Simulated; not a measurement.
```
Ce O
1.0
     0.00000    5.46915   -5.46915
     5.46915    5.46915    0.00000
     5.46915    0.00000   -5.46915
Ce O
8 16
Direct
  0.00000 0.00000 0.50000
  0.00000 0.50000 0.50000
  0.50000 0.00000 0.50000
  0.50000 0.50000 0.50000
  0.00000 0.00000 0.00000
  0.00000 0.50000 0.00000
  0.50000 0.00000 0.00000
  0.50000 0.50000 0.00000
  0.37500 0.37500 0.37500
  0.37500 0.87500 0.37500
  0.87500 0.37500 0.37500
  0.87500 0.87500 0.37500
  0.37500 0.37500 0.87500
  0.37500 0.87500 0.87500
  0.87500 0.37500 0.87500
  0.87500 0.87500 0.87500
  0.12500 0.12500 0.12500
  0.12500 0.62500 0.12500
  0.62500 0.12500 0.12500
  0.62500 0.62500 0.12500
  0.12500 0.12500 0.62500
  0.12500 0.62500 0.62500
  0.62500 0.12500 0.62500
  0.62500 0.62500 0.62500
```

Space group Fm-3m; a generated structure, not necessarily the stable one; built by placing these elements on a known structure type; computed without spin polarisation; Hubbard U of 3.5 eV on Ce f only.

All numbers below come from DFT PBE+U, scalar-relativistic, plane waves, PAW.

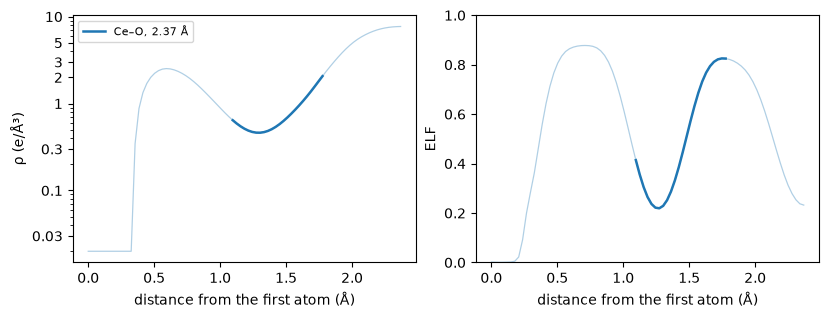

CeO2. Valence electron density and ELF along straight lines between neighbouring atoms. Thin, pale parts lie inside the atomic spheres.

The density is the valence pseudo-density of a PAW calculation; it isn't the true density close to the nuclei.

What can be read from the curves?

Answer. Ce–O (2.37 Å): ρ is about 0.51 e/Å³ halfway, with its minimum of 0.46 e/Å³ about 1.3 Å from Ce; the ELF peaks at about 0.85 in the valence shell of O, 0.6 Å from its nucleus, and drops to about 0.20 between the two atoms; no shared electron pair shows on this line.

Timing: the PBE+U single point behind this (24 atoms in its input) needed 9.6 s on 8 threads of Intel Xeon Platinum 8259CL (Skylake/Cascade Lake), with a peak memory of 1.1 GiB. Launch command: `dft run input.yaml --threads 8 --pin off --max-ram 14336MiB --backend cpu --events-out ev --progress --plain --runs-dir out`. The host was shared, so the time is rough. The program was a development build.
